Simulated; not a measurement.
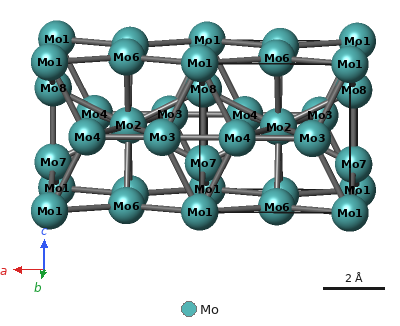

Crystalline Mo (a generated structure, set up in Pm-3n), before the relaxation. The picture is a ball-and-stick view of the cell of the calculation, repeated 2 × 1 × 1 with one cell outlined, seen from a free direction.

Phase: A15.

Computed with DFT, BLYP, plane waves (420 eV) with PAW, scalar-relativistic.

Input
```yaml
crystal:
  lattice:
    - [4.9960273309, 0.0, 0.0]
    - [0.0, 4.9960273309, 0.0]
    - [0.0, 0.0, 4.9960273309]
  atoms:
    - { symbol: Mo, position: [0.0, 0.0, 0.0] }
    - { symbol: Mo, position: [0.5, 0.5, 0.5] }
    - { symbol: Mo, position: [0.25, 0.0, 0.5] }
    - { symbol: Mo, position: [0.75, 0.0, 0.5] }
    - { symbol: Mo, position: [0.5, 0.25, 0.0] }
    - { symbol: Mo, position: [0.5, 0.75, 0.0] }
    - { symbol: Mo, position: [0.0, 0.5, 0.25] }
    - { symbol: Mo, position: [0.0, 0.5, 0.75] }
hamiltonian:
  xc: blyp
  pseudopotentials:
    kind: paw
    paw:
      Mo: "pseudopotentials/Mo.paw"
basis:
  ecutwfc: 420
  fft_grid_basis: typed
kpoints:
  mp_grid: { grid: [5, 5, 5], shift: [0, 0, 0] }
magnetization:
  spin_polarized: false
scf:
  occupations: { method: fermi_dirac, width: 0.1 }
relax:
  max_steps: 60
  f_tol: 0.01
  cell: {}
```

Command:
```bash
dft run input.yaml --threads 4 --pin off --max-ram 8192MiB --backend cpu --events-out ev --progress --plain --runs-dir out
```

> What does the optimiser find from here?

After 3 accepted moves (5 points after the start) the energy has fallen by 54.0 meV per atom. All forces vanish by symmetry, so only the cell relaxes. The pressure goes from 17.27 to 0.01 GPa. The line search rejected the trial step at point 1 of the run, counted from 0. The SCF was repeated once at an unchanged geometry on a basis and grid sized afresh for the cell, which shifted the energy by 0.2 meV per atom at most. The atoms keep their places relative to the cell (all moves are under 0.005 Å). The volume changes by +6.8 %, with a = b = c 4.996 → 5.107 Å (+2.2 %). Near-neighbour distances that change, for instance: Mo3–Mo5 3.059 → 3.127 Å, Mo1–Mo3 2.793 → 2.855 Å, Mo3–Mo4 2.498 → 2.553 Å. The space group stays Pm-3n (No. 223).

Final geometry:

```
CELL_PARAMETERS angstrom
5.10688 0.00000 0.00000
0.00000 5.10688 0.00000
0.00000 0.00000 5.10688
ATOMIC_POSITIONS crystal
Mo 0.00000 0.00000 0.00000
Mo 0.50000 0.50000 0.50000
Mo 0.25000 0.00000 0.50000
Mo 0.75000 0.00000 0.50000
Mo 0.50000 0.25000 0.00000
Mo 0.50000 0.75000 0.00000
Mo 0.00000 0.50000 0.25000
Mo 0.00000 0.50000 0.75000
```

After the run, drawn alike:

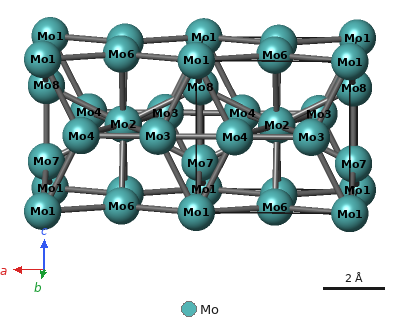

The BLYP relaxation behind this (8 atoms in its input) took 7.5 s of wall time on 4 threads of Arm Neoverse V2, with a peak memory of 0.52 GiB. The host was shared, and the program was a development build.
